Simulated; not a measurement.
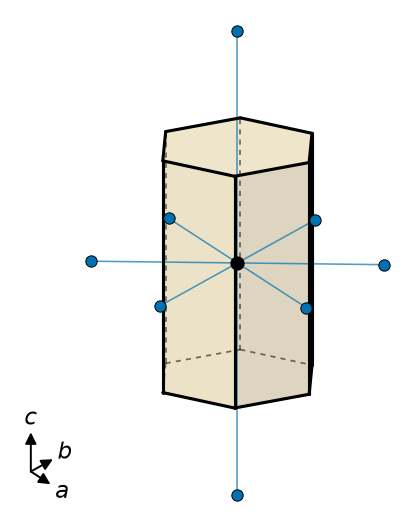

For Si, the input geometry of an electronic-structure calculation (not necessarily at equilibrium); the starting structure was generated, so it need not be a known form of this composition: the Wigner–Seitz cell of the crystal's lattice, with lines to the lattice points that define its faces. All values are computed from the atomic coordinates in the standard setting (tolerance 0.002 Å).

a = 2.666 Å, b = 2.666 Å, c = 4.496 Å, α = 90.00°, β = 90.00°, γ = 120.00°; space group No. 194, P6₃/mmc.

Question: Which of Fedorov's five parallelohedra is it?

Answer: A hexagonal prism: 8 faces (6 with 4 edges, 2 with 6 edges), 18 edges, 12 vertices. Its volume is that of the primitive cell, 27.7 Å³.

Question: Which lattice vectors do the faces bisect?

Answer:
```tsv
example	length (Å)	faces	edges of each	area (Å²)
a + b	2.67	6	4	6.9
c	4.50	2	6	6.2
```

Cost: the calculation behind this (2 atoms in its input) needed 1.5 s of wall time on 2 threads (processor not recorded). The program was a development build.
